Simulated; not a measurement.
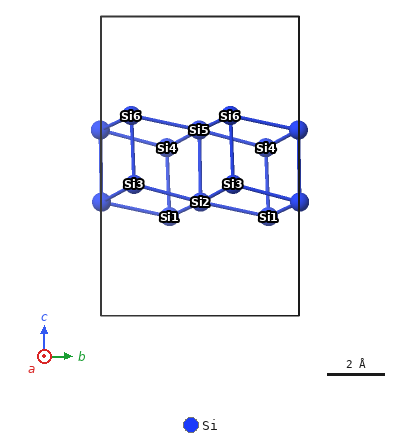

Fig. 1: The input geometry (ball-and-stick view of the 1 × 2 repeat of the cell, with the vacuum cut short, along the a axis; atoms are numbered from 1 in the order of the input). An atom can appear more than once, as a periodic image.

**Run report: Si, single-point calculation (part 1 of 3)**

The run: single-point calculation of Si (slab, 6 atoms in the cell). Method and program: DFT, PBEsol, all-electron LAPW, no spin polarisation.

Some settings of this run were made unusual or wrong on purpose. Figures and captions count atoms from 1; the log counts them from 0 in places.

Output:
```
LAPW: plane waves up to 7.139 Å⁻¹, error target 1.0e-3 eV per atom; small_component_spin mean_spin; Si in spheres of 1.223 Å, 12 of its electrons in bands, Dirac shells [] (how accurate: hamiltonian.pseudopotentials.lapw.basis_error, Limitations)
Engine: dft, x86_64-unknown-linux-gnu
Pseudopotentials: kind: all_electron
Pseudopotential: Si, LAPW, valence charge 12, lapw/all_electron/scalar/gaussian/Si, Koelling and Harmon's equation, gaussian nucleus
Functional definition: PBEsol
  exchange = pbesol_x
  correlation = pbesol_c
Crystal: 6 atoms, lattice volume = 206.578 Å³
Basis set: ecut = 194.20179841132168 eV, 1281 PW (Γ), exchange–correlation at level 2
Bands: 44, of which v1, the nominal top of the filled ones, is band 36 counted from 1 (35 counted from 0)
Symmetry: 2 space group operations
k-points: 31 of 100 (time reversal used)
Non-local potential: Si, projectors of the file, none
Initial density: superposition of atomic densities (neutral atoms: chi_scale 0, normalization atom)
Initial wavefunctions: plane waves of lowest kinetic energy (no species holds an atomic orbital)
Functional: x = pbesol(κ = 0.804, μ = 0.12345679012345678), c = pbesol(β = 0.046)
iter 1 solved again at ethr=3.99e-3 eV; its pass at ethr=1.00e-1 eV (dr2=2.87e0 eV) is discarded
```

Of two timed runs behind this (inputs of 6 atoms), the shorter took 25 s of wall time and the longer 1.9 min, on 2 threads of Intel Xeon Platinum 8488C (Sapphire Rapids). Launch command: `dft run input.yaml --threads 2 --pin off --max-ram 4096MiB --backend cpu --events-out ev --progress --plain --runs-dir out`. The hosts were shared, and the program was a development build.
